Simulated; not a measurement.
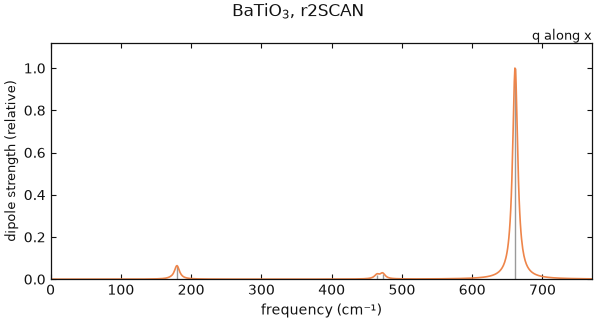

The plot gives the computed polar optical modes, transverse and longitudinal, approaching the zone centre along x for BaTiO₃, space group Pm-3m (No. 221) (cell built by us, not taken from a database). Lines are broadened by Lorentzians of 8.8 cm⁻¹ full width; the spectrum is scaled to its strongest line. Modes with imaginary frequency are left out of the spectrum.

Starting cell:
```
Ba Ti O
1.0
     3.99430    0.00000    0.00000
     0.00000    3.99430    0.00000
     0.00000    0.00000    3.99430
Ba Ti O
1 1 3
Direct
  0.00000 0.00000 0.00000
  0.50000 0.50000 0.50000
  0.50000 0.50000 0.00000
  0.50000 0.00000 0.50000
  0.00000 0.50000 0.50000
```

Calculation: optical phonons of an insulator on the approach to the zone centre along x, y and z with the field of polar modes, imaginary frequencies are negative; plane waves with PAW datasets. Level: r2SCAN, no spin polarisation.

```csv
setting,value
wave cutoff,500 eV
k mesh,8×8×8
occupations,fixed
pressure,0 GPa
```

Which of the stronger lines are transverse and which longitudinal?

Answer. The transverse (TO, twofold) lines lie at 179.8 and the longitudinal (LO) ones at 661.1 cm⁻¹, the same along x, y and z by the cubic symmetry.

The computed values:

```json
{"at": "x", "frequency (cm⁻¹)": "-226.5", "degeneracy": "2", "dipole strength ((D/Å)²/amu)": "165"}
{"at": "x", "frequency (cm⁻¹)": "170.7", "degeneracy": "1", "dipole strength ((D/Å)²/amu)": "0.118"}
{"at": "x", "frequency (cm⁻¹)": "179.8", "degeneracy": "2", "dipole strength ((D/Å)²/amu)": "5.37"}
{"at": "x", "frequency (cm⁻¹)": "299.3", "degeneracy": "3", "dipole strength ((D/Å)²/amu)": "0"}
{"at": "x", "frequency (cm⁻¹)": "464.5", "degeneracy": "1", "dipole strength ((D/Å)²/amu)": "1.6"}
{"at": "x", "frequency (cm⁻¹)": "472.5", "degeneracy": "2", "dipole strength ((D/Å)²/amu)": "2.14"}
{"at": "x", "frequency (cm⁻¹)": "661.1", "degeneracy": "1", "dipole strength ((D/Å)²/amu)": "84.5"}
```

The r2SCAN phonon run behind this took 3.1 min on 2 threads of AMD EPYC 9R45 (Zen 5), with a peak memory of 4.4 GiB. Command: `dft run input.yaml --threads 2 --pin off --max-ram 7168MiB --backend cpu --events-out ev --progress --plain --runs-dir out`. The host was shared, so the time is rough. The program was a development build.
